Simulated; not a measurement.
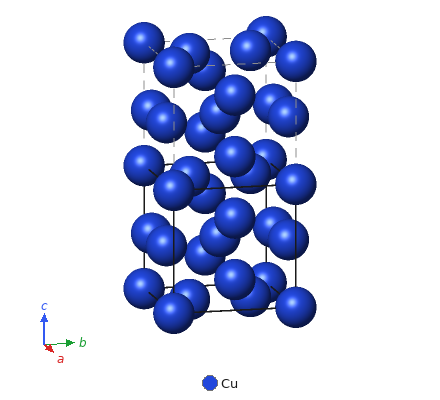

Cu (Pm-3n, No. 223): the geometry relaxed with DFT, PBEsol, plane waves (420 eV) with PAW, scalar-relativistic; the starting structure was generated, so it need not be a known form of this composition.

```
CELL_PARAMETERS angstrom
4.52893 0.00000 0.00000
0.00000 4.52893 0.00000
0.00000 0.00000 4.52893
ATOMIC_POSITIONS crystal
Cu 0.00000 0.00000 0.00000
Cu 0.50000 0.50000 0.50000
Cu 0.25000 0.00000 0.50000
Cu 0.75000 0.00000 0.50000
Cu 0.50000 0.25000 0.00000
Cu 0.50000 0.75000 0.00000
Cu 0.00000 0.50000 0.25000
Cu 0.00000 0.50000 0.75000
```

What will a Z-contrast image along [211] show? Simulated incoherent Z contrast: every atom adds Z^1.8 spread by a probe of 0.51 Å full width; channelling and multiple scattering are left out.

Answer. The columns repeat on a rectangular net of 2.61 × 3.20 Å (plane group p2mg). The brightest columns hold 2 Cu per repeat; in falling brightness follow 1 Cu (about 50 %). Brightness is counted from the darkest point of the image. The closest visible columns (Cu and Cu) are 0.80 Å apart in projection. Along the beam the structure repeats every 11.09 Å (by the cell; the image doesn't show it).

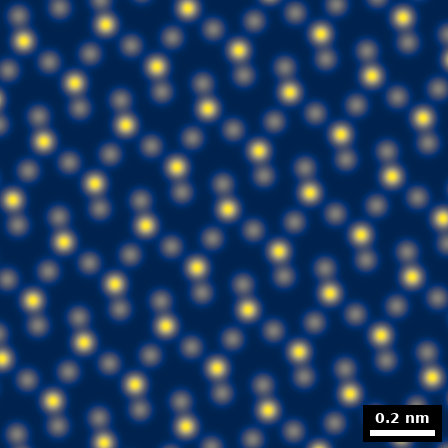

The simulated image.

The PBEsol relaxation behind this (8 atoms in its input) took 16 s of wall time on 4 threads of Arm Neoverse V2, with a peak memory of 0.56 GiB. The command was `dft run input.yaml --threads 4 --pin off --max-ram 8192MiB --backend cpu --events-out ev --progress --plain --runs-dir out`. The host was shared, and the program was a development build.
